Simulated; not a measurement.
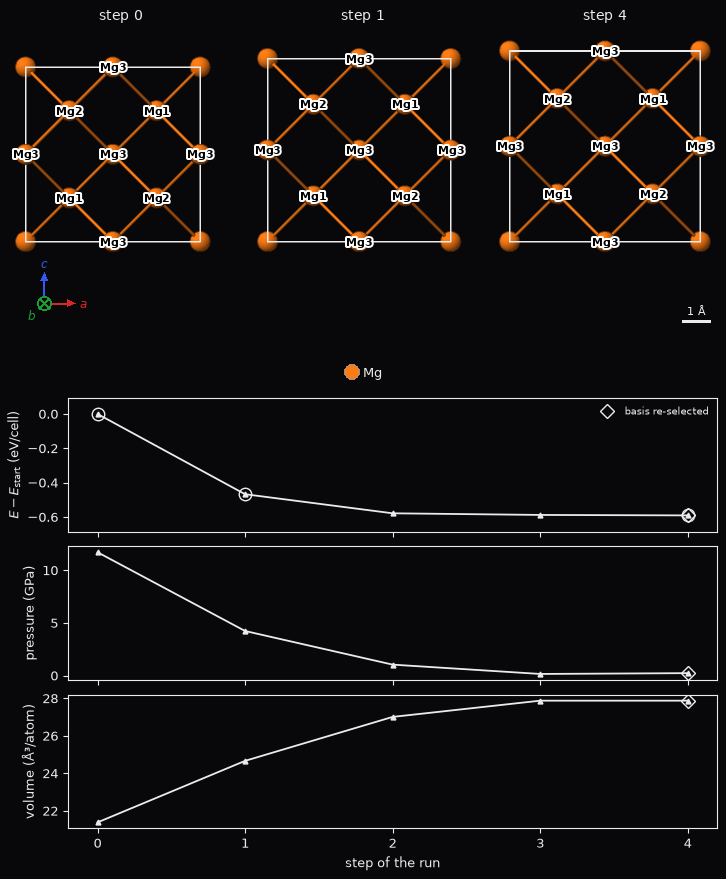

Frames of a relaxation of solid Mg (a generated structure, set up in Fm-3m) (coarse preliminary run), marked on the history of the run. A ball-and-stick model of the conventional cell (4 times the calculation's cell), seen along the b axis. Lengths and directions refer to the drawn axes.

The calculation used an electronic-structure code, DFT PBE, scalar-relativistic, plane waves, PAW. (plane-wave cutoff 420 eV; k-point mesh 6 × 6 × 6; occupations gaussian; smearing width 0.1 eV; no spin polarisation; cell and atoms relaxed; force threshold 0.04 eV/Å; at most 70 steps)

Q: Describe the path.

A: No atom moves by more than 0.005 Å relative to the cell. Cell: a = b = c 6.355 → 6.942 Å (+9.2 %). Volume +30.4 %. Near-neighbour distances that change, for instance: Mg1–Mg3 2.752 → 3.006 Å. The space group stays Fm-3m (No. 225). The energy falls by 0.590 eV per cell of the calculation in 3 accepted moves (4 points after the start). All forces vanish by symmetry, so only the cell relaxes. The pressure goes from 11.72 to 0.24 GPa. The SCF was repeated once at an unchanged geometry on a basis and grid sized afresh for the cell, which shifted the energy by 2.7 meV per cell of the calculation at most. Energy changes below include the shifts from bases selected anew. From step 0 to 1: volume +15.3 %, energy −0.467 eV per cell of the calculation. From step 1 to 4: volume +13.0 %, energy −0.123 eV per cell of the calculation.

The PBE cell relaxation behind this (3 atoms in its input) took 5.5 s (wall time) on one thread of Arm Neoverse V2, with a peak memory of 0.31 GiB. Command: `dft run input.yaml --threads 1 --pin off --max-ram 2560MiB --backend cpu --events-out ev --progress --plain --runs-dir out`. The host was shared with other jobs. The program was a development build.
